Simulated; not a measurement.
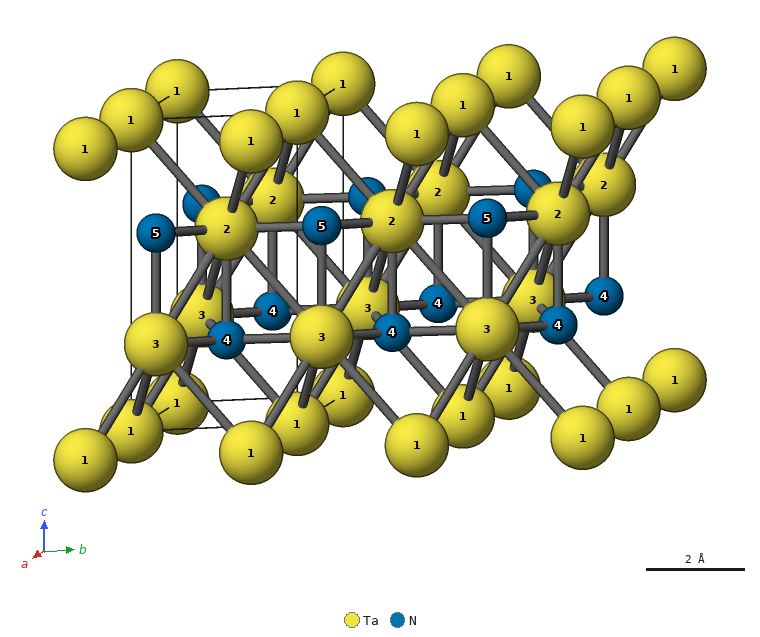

Figure 1. The structure as given in the input (ball-and-stick view of the cell of the calculation, repeated 2 × 3 × 1, seen slightly off an axis; atoms are numbered from 1 in the order of the input).

## Single-point calculation of Ta$_{3}$N$_{2}$

System: Ta$_{3}$N$_{2}$ (P-3m1, 5 atoms in the cell).
Method: DFT, r2SCAN, plane waves, PAW, no spin polarisation.

The structure was built on a prototype by a generator; it need not be a known phase. Figures and captions count atoms from 1; the log counts them from 0 in places.

### Input file
```yaml
crystal:
  lattice:
    - [3.5075369805, 0.0, 0.0]
    - [-1.7537684902, 3.0376161298, 0.0]
    - [0.0, 0.0, 6.4814140427]
  atoms:
    - { symbol: Ta, position: [0.0, 0.0, 0.0] }
    - { symbol: Ta, position: [0.3333333333, 0.6666666667, 0.6663732558] }
    - { symbol: Ta, position: [0.6666666667, 0.3333333333, 0.3336267442] }
    - { symbol: "N", position: [0.3333333333, 0.6666666667, 0.309223137] }
    - { symbol: "N", position: [0.6666666667, 0.3333333333, 0.690776863] }
basis:
  ecutwfc: 500
kpoints:
  mp_grid: { grid: [12, 12, 6] }
hamiltonian:
  xc: r2scan
scf:
  occupations: { method: cold, width: 0.15 }
output:
  forces: true
  eigenvalues: true
  stress: true
```

Launch command:
```bash
dft run input.yaml --threads 1 --pin off --max-ram 2560MiB --backend cpu --events-out ev --progress --plain --runs-dir out
```

### Log
```
Engine: dft, x86_64-unknown-linux-gnu
Pseudopotentials: kind: paw
Pseudopotential: Ta, paw, valence charge 13, recommended cutoff 500 eV (meta_gga), Ta.paw
Pseudopotential: N, paw, valence charge 5, recommended cutoff 500 eV (meta_gga), N.paw
Functional definition: r2SCAN
  parameter k0 = 0.174
  parameter k1 = 0.065
  parameter a1 = 4.9479
  exchange = r2scan_x(k0 = k0, k1 = k1, a1 = a1)
  correlation = r2scan_c
Crystal: 5 atoms, lattice volume = 69.057 Å³
Basis set: ecut = 500 eV, 1763 PW (Γ), exchange–correlation on 108×108×192 points (64 copies of the dense FFT grid, shifted against one another)
Bands: 30, of which v1, the nominal top of the filled ones, is band 25 counted from 1 (24 counted from 0)
Symmetry: 12 space group operations
Space group: P-3m1 (ITA 164), of the structure as read, at distance tolerance 4.1e-5 Å
k-points: 100 of 864
Non-local potential: Ta, projectors of the file, l = 0: 3, l = 1: 2, l = 2: 2, l = 3: 1
Non-local potential: N, projectors of the file, l = 0: 2, l = 1: 2, l = 2: 1
PAW form: soft (Blöchl's): semilocal exchange-correlation on the pseudo side does not see the compensation charge
PAW frozen core: Ta, regenerated for the run's functional (the file was generated under x = pbe(κ = 0.804, μ = 0.2195149727645171), c = pbe(β = 0.06672455060314922))
PAW frozen core: N, regenerated for the run's functional (the file was generated under x = pbe(κ = 0.804, μ = 0.2195149727645171), c = pbe(β = 0.06672455060314922))
PAW one-centre angular grid: Ta, 590 points (default); XC on 160 Gauss nodes
PAW one-centre angular grid: N, 302 points (default); XC on 160 Gauss nodes
Initial density: superposition of atomic densities (neutral atoms: chi_scale 0, normalization atom), corrected by the library's trained network
Initial wavefunctions: pseudopotential atomic-orbital guess
Functional: x = r2scan, c = r2scan; τ floored in thin density (d = 2e-4 eV/Å³)
SCF iter   1: F=—  HF=-30603.755590 eV  |F-HF|=—  |Δ(HF+E_count)|=         —  Δρ=1.52e-2  dr2=1.95e-1  dr2_τ=2.75e-1  ethr=1.77e-3  ⟨swp⟩=5.2  Hψ=12368  notcnv=0
preconditioner: auto → Kerker (q_TF=auto, 2.577 Å⁻¹)  [metal: Δε(μ)=0.004 eV  Ē_g=8.284 eV  σ=0.150 eV  W_gap=0.02  n_scr=22 (ndim 8)  ℏωp=22.3 eV  f_vac=0.000  D(μ)=3.05/eV (n_scr^D=22)]
SCF iter   2: F=—  HF=-30603.884088 eV  |F-HF|=—  |Δ(HF+E_count)|=   1.28e-1  S|Δr|=    0.00e0  Δρ=1.01e-2  dr2=4.13e-2  dr2_τ=5.30e-3  ethr=3.98e-4  ⟨swp⟩=2.6  Hψ=4938  notcnv=0  defer=28
SCF iter   3: F=—  HF=-30603.893844 eV  |F-HF|=—  |Δ(HF+E_count)|=   9.76e-3  S|Δr|=    0.00e0  Δρ=4.34e-3  dr2=9.29e-3  dr2_τ=1.75e-3  ethr=8.43e-5  ⟨swp⟩=2.0  Hψ=4116  notcnv=0  defer=28
SCF iter   4: F=—  HF=-30603.895738 eV  |F-HF|=—  |Δ(HF+E_count)|=   1.89e-3  S|Δr|=    0.00e0  Δρ=1.08e-3  dr2=8.21e-4  dr2_τ=2.15e-4  ethr=1.90e-5  ⟨swp⟩=2.0  Hψ=4146  notcnv=0  defer=28
SCF iter   5: F=—  HF=-30603.896038 eV  |F-HF|=—  |Δ(HF+E_count)|=   3.01e-4  S|Δr|=    0.00e0  Δρ=4.11e-4  dr2=8.16e-5  dr2_τ=4.42e-6  ethr=1.68e-6  ⟨swp⟩=2.0  Hψ=4195  notcnv=0  defer=28
SCF iter   6: F=—  HF=-30603.896109 eV  |F-HF|=—  |Δ(HF+E_count)|=   7.08e-5  S|Δr|=    0.00e0  Δρ=8.75e-5  dr2=5.89e-6  dr2_τ=3.46e-7  ethr=1.67e-7  ⟨swp⟩=2.3  Hψ=4654  notcnv=0  defer=53
SCF iter   7: F=—  HF=-30603.896112 eV  |F-HF|=—  |Δ(HF+E_count)|=   3.43e-6  S|Δr|=    0.00e0  Δρ=3.27e-5  dr2=7.96e-7  dr2_τ=4.80e-8  ethr=1.20e-8  ⟨swp⟩=2.0  Hψ=4226  notcnv=0  defer=56
SCF iter   8: F=-30603.896113 eV  HF=-30603.896113 eV  |F-HF|=1.38e-8  |Δ(HF+E_count)|=   3.28e-7  S|Δr|=    0.00e0  Δρ=6.77e-6  dr2=4.28e-8  dr2_τ=5.69e-10  ethr=2.04e-10  ⟨swp⟩=6.5  Hψ=13836  notcnv=0
SCF 1 converged in 8 iterations: F = -30603.896113 eV  dr2 = 4.28e-8
  greatest PAW one-centre occupation: 0.998 electrons in one spin orbital (limit 2), on the Ta atom at site 2 (counted from 0), in its partial waves of l = 0
```

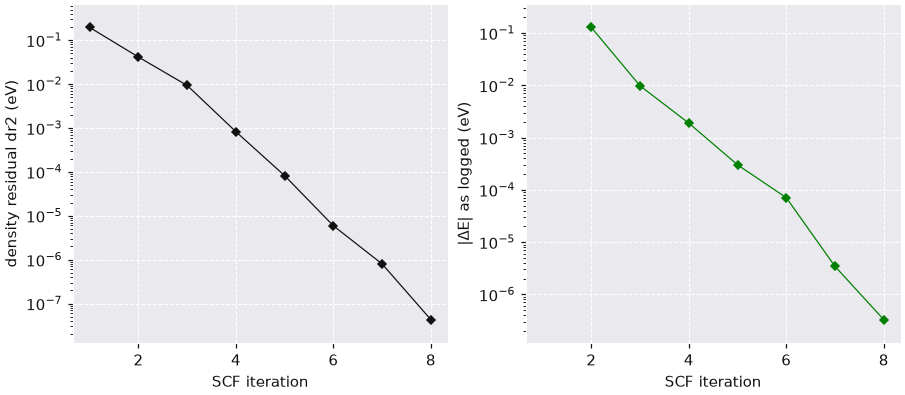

Figure 2. Convergence of the self-consistent field: density residual dr2 and size of the energy change against the SCF iteration. The residual falls at every step.

```
SCF converged after 8 iterations
Stability not checked: this state was not tested for a lower state beside it, because cold or Methfessel-Paxton smearing, or corrected tetrahedra, fill the levels in a way that the test cannot read (fill_not_monotonic; see scf.lower_state_search)
Free energy (F): -30603.896113 eV
Harris-Foulkes:  -30603.896113 eV  (|F-HF|=1.38e-8)
Internal energy: -30603.895323 eV  (E = F + TS)
E sigma→0 (E₀):  -30603.895849 eV
Entropy (-TS):   -0.000790 eV (-0.158 meV/atom)
Fermi energy:    17.548651 eV
--- Per-component energies (eV) ---
  E_band       = -370.896522
  E_kinetic    = 1365.497716
  E_local      = -2205.835447  (includes V_loc(G=0)·N_el)
  E_nonlocal   = 136.884448
  E_hartree    = 762.810167
  E_xc         = -732.405288
  E_vxc        = -835.222017  (∫ρ·V_xc dr)
  E_paw        = -25527.298231  (= ΣΔE_a)
  E_vpaw       = -401.353680  (= ΣTr[D̂ρ^β])
  E_aug_tail   = 0.000293  (compensation charges beyond the density's cutoff)
  E_vtau       = 43.513777  (kinetic-family band-sum trace: ∫τ·v_τ [+ j·A + Jᵃ·Aᵃ] dr)
  E_ewald      = -4401.221010
  E_core_change = -2.327970  (= ΣΔE_core)
  E_smearing   = -0.000790  (= −TS)
  E_closure    = 0.000000  (closes the sum)
  Σ components = -30603.896113   (vs F -30603.896113, Δ=0.00e0)
--- Forces (eV/Å), atoms counted from 1 ---
  atom   1  Ta    -0.00000000     0.00000000     0.00000000
  atom   2  Ta     0.00000000     0.00000000     0.00893640
  atom   3  Ta    -0.00000000    -0.00000000    -0.00893640
  atom   4  N     -0.00000000     0.00000000     0.00447579
  atom   5  N     -0.00000000    -0.00000000    -0.00447579
  max |Σ_I F_I| component: 7.40e-17 eV/Å
--- Stress (GPa, compression-positive) ---
       -0.001508       0.000000      -0.000000
        0.000000      -0.001508       0.000000
       -0.000000       0.000000       0.009599
  P = ⅓ Tr σ = 0.0022 GPa (0.022 kbar)
--- Band table (eV; the first three rows and the last of 100) ---
  k-point 0: bands = ["-52.8403", "-52.5289", "-52.4749", "-18.8073", "-18.6796", "-18.6412", "-18.6412", "-18.5611", "-18.5611", "-18.3659", "-18.3659", "-18.0372", "-0.4410", "0.1597", "10.4899", "10.4899", "10.5941", "10.5941", "10.5964", "12.1984", "13.4281", "15.8124", "15.8124", "16.2270", "19.1771", "19.1771", "19.8541", "19.8541", "20.0227", "20.0227"]
  k-point 1: bands = ["-52.8401", "-52.5301", "-52.4739", "-18.8695", "-18.6533", "-18.6533", "-18.5899", "-18.5419", "-18.5419", "-18.3730", "-18.3730", "-18.0653", "-0.4116", "0.1391", "10.3846", "10.4378", "10.4378", "10.6505", "10.6505", "12.0573", "14.0097", "15.9303", "15.9303", "16.3407", "18.8710", "18.8710", "19.1137", "19.1137", "19.6301", "20.1443"]
  k-point 2: bands = ["-52.8398", "-52.5324", "-52.4719", "-18.9339", "-18.6699", "-18.6699", "-18.5072", "-18.5072", "-18.4500", "-18.3912", "-18.3912", "-18.1421", "-0.3440", "0.0893", "10.0344", "10.3784", "10.3784", "10.7189", "10.7189", "11.9342", "15.0746", "16.2437", "16.2437", "16.7115", "17.9945", "17.9945", "18.7797", "18.9752", "18.9806", "18.9806"]
  k-point 99: bands = ["-52.8283", "-52.4936", "-52.4936", "-18.9822", "-18.9822", "-18.9502", "-18.6033", "-18.6033", "-18.5096", "-18.4301", "-18.2708", "-18.2708", "1.1090", "1.1090", "10.4689", "10.4689", "11.4664", "11.4664", "11.9885", "12.4010", "14.8396", "15.6232", "15.6232", "15.9460", "15.9510", "18.9687", "18.9687", "19.3664", "20.8874", "20.9912"]
```

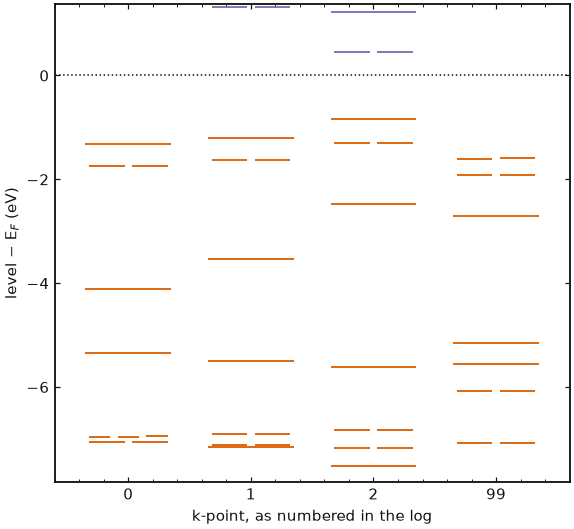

Figure 3. Kohn–Sham levels near the Fermi level (dotted) at the few k-points that the log prints; levels within 0.02 eV of each other stand side by side. The system is metallic on the full mesh.

### Results in brief

```json
{"quantity": "outcome", "value": "converged"}
{"quantity": "space group (tolerance 0.01 Å)", "value": "P-3m1 (164)"}
{"quantity": "electrons treated", "value": "49"}
{"quantity": "free energy", "value": "−30603.8961 eV"}
{"quantity": "Fermi energy", "value": "17.549 eV"}
{"quantity": "gap on the k-point mesh", "value": "none (metallic)"}
{"quantity": "pressure", "value": "0.00 GPa"}
{"quantity": "largest force (length of the vector)", "value": "0.009 eV/Å"}
{"quantity": "hardware", "value": "1 thread of Intel Xeon (Granite Rapids), 192 GiB of memory available, shared host"}
{"quantity": "wall time", "value": "11 s"}
{"quantity": "peak memory", "value": "0.64 GiB"}
```

Settings noted for this run: scf.occupations.method set to cold (from gaussian); scf.occupations.width set to 0.15 (from 0.1). Spin–orbit coupling is left out, which matters for Ta. The cell holds an odd number of electrons but the run has no spin polarisation.
